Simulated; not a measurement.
# LaCuS₂: what the fields show

```yaml
crystal:
  lattice:
    - [5.75105, 0.00000, 0.00000]
    - [0.00000, 5.75105, 0.00000]
    - [0.00000, 0.00000, 10.13359]
  atoms:
    - { symbol: Cu, position: [0.00000, 0.50000, 0.25000] }
    - { symbol: Cu, position: [0.50000, 0.00000, 0.75000] }
    - { symbol: S, position: [0.00000, 0.50000, 0.02454] }
    - { symbol: S, position: [0.50000, 0.00000, 0.52454] }
    - { symbol: Cu, position: [0.00000, 0.00000, 0.00000] }
    - { symbol: Cu, position: [0.50000, 0.50000, 0.50000] }
    - { symbol: S, position: [0.00000, 0.00000, 0.77454] }
    - { symbol: S, position: [0.50000, 0.50000, 0.27454] }
    - { symbol: La, position: [0.50000, 0.00000, 0.25000] }
    - { symbol: La, position: [0.00000, 0.50000, 0.75000] }
    - { symbol: S, position: [0.00000, 0.50000, 0.47546] }
    - { symbol: S, position: [0.50000, 0.00000, 0.97546] }
    - { symbol: La, position: [0.00000, 0.00000, 0.50000] }
    - { symbol: La, position: [0.50000, 0.50000, 0.00000] }
    - { symbol: S, position: [0.00000, 0.00000, 0.22546] }
    - { symbol: S, position: [0.50000, 0.50000, 0.72546] }
```

Space group I4₁/amd; started from the I-III-VI2 or I-V-VI2 ordering on rocksalt lattice prototype, which need not be the ambient phase; computed without spin polarisation.

These are results of an electronic-structure code, DFT, PBEsol, plane waves, PAW, not measurements.

Core electrons are frozen (PAW), and the valence fields are smoothed inside the atomic spheres.

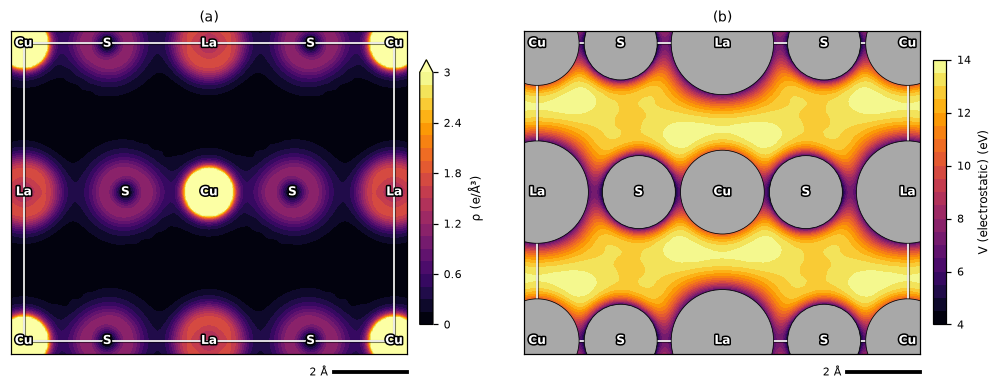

Figure 1. (a) valence pseudo-density; (b) electrostatic potential (local pseudopotential plus Hartree) felt by an electron on the (110) plane of the conventional cell. Grey discs cover the atomic cores in the potential map.

Question: What do the fields say about this system?

Answer: The section cuts through Cu, S and La sites.
Cu–S (2.28 Å): ρ is about 0.53 e/Å³ halfway.
La–S (2.78 Å): the density is about 0.33 e/Å³ at the midpoint.
Between the atoms the lowest density in this plane is 0.03 e/Å³.
Outside the cores the potential energy rises away from the atoms and is highest about 1.8 Å from the nearest atoms; its zero is arbitrary.

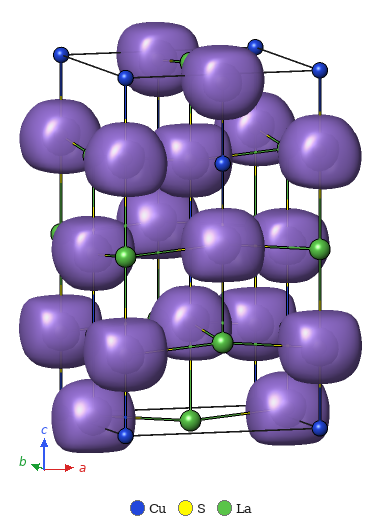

Figure 2. Isosurface of the electron localisation function at 0.7 (purple), seen slightly off an axis. Only the valence region is drawn (cores and ρ < 0.01 e/Å³ removed). Sticks mark near contacts.

Question: Describe the localisation domains.

Answer: The surface consists of eight regions wrapped around S (the valence shell of each), counted in one cell of 16 atoms. Any copies at cell faces, edges or corners count once. Along the contacts the grid gives the following. Cu–S (2.28 Å): the ELF peaks at about 0.85 in the valence shell of S, 0.8 Å from its nucleus, and is about 0.45 at the midpoint. La–S (2.78 Å): the ELF peaks at about 0.80 in the valence shell of S, 0.8 Å from its nucleus, and drops to about 0.20 between the two atoms; a largely ionic contact.

Question: Does the calculation make it a metal, or give it a gap?

Answer: It is gapped, with a Kohn–Sham gap of 0.46 eV on the k-point mesh, an upper bound to the gap of this method.

The PBEsol relaxation behind this (8 atoms in its input) took 50 s on 4 threads of Arm Neoverse V1, with a peak memory of 0.78 GiB. Command: `dft run input.yaml --threads 4 --pin off --max-ram 4608MiB --backend cpu --events-out ev --progress --plain --runs-dir out`. The host was shared, so the time is rough. The program was a development build.
